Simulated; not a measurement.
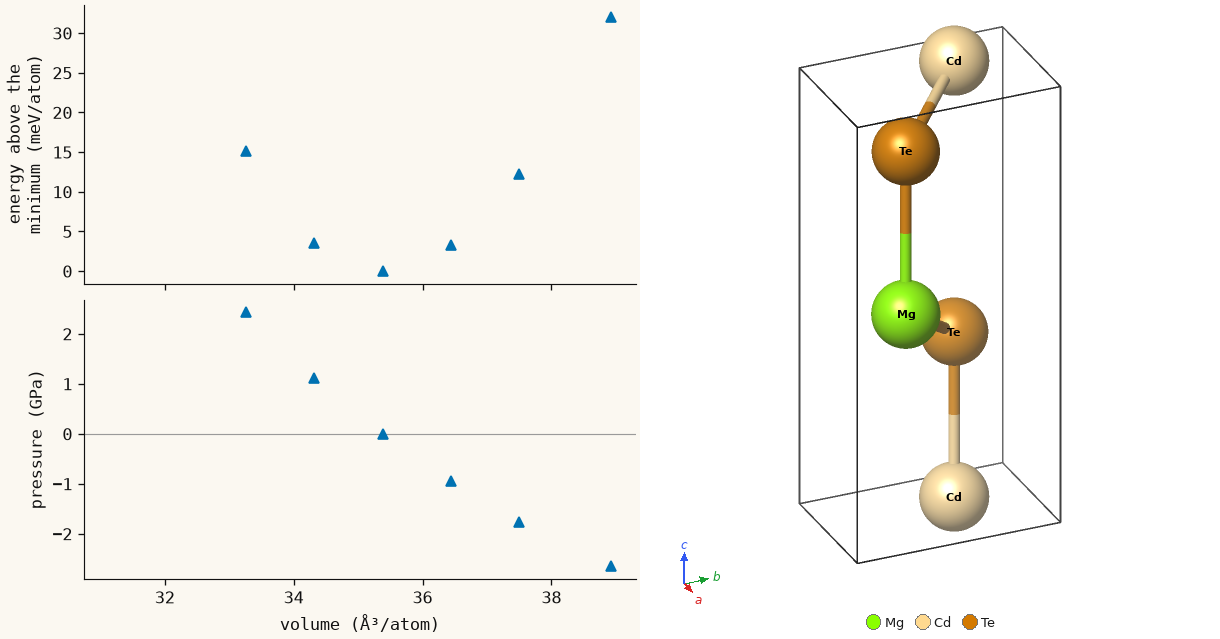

Plotted: energy above the minimum and pressure against volume for MgCdTe₂, space group P3m1 (No. 156) (cell built by us, not taken from a database). The conventional cell is drawn beside the plot.

Cell as given: a = 4.644 Å, b = 4.644 Å, c = 7.576 Å, α = 90.00°, β = 90.00°, γ = 120.00°; 4 atoms.

Method: third-order Birch-Murnaghan fit to density functional energies at scaled volumes of the given relaxed cell, shape and atoms relaxed at each volume; energies count from the fitted minimum; plane waves with PAW datasets, Γ-centred k mesh. Level: PBE, no spin polarisation.

| setting | value |
| --- | --- |
| wave cutoff | 420 eV |
| k mesh | 6×6×4 |
| occupations | Gaussian |
| smearing width | 0.02 eV |

The points at volume 31.136 Å³/atom and 32.197 Å³/atom are left out of the plot. What values does the calculation give there?

```csv
volume (Å³/atom),energy above the minimum (meV/atom),pressure (GPa)
31.136,68.7,5.82
32.197,36.4,3.99
```

Wall time of the runs with 4 atoms in the input, where recorded: PBE cell relaxation, 23 s; PBE fixed-volume relaxation (7 runs), 22 to 28 s each. They ran on one thread of Intel Xeon 6975P-C (Granite Rapids). This isn't a like-for-like benchmark. The hosts were shared, and the program was a development build.
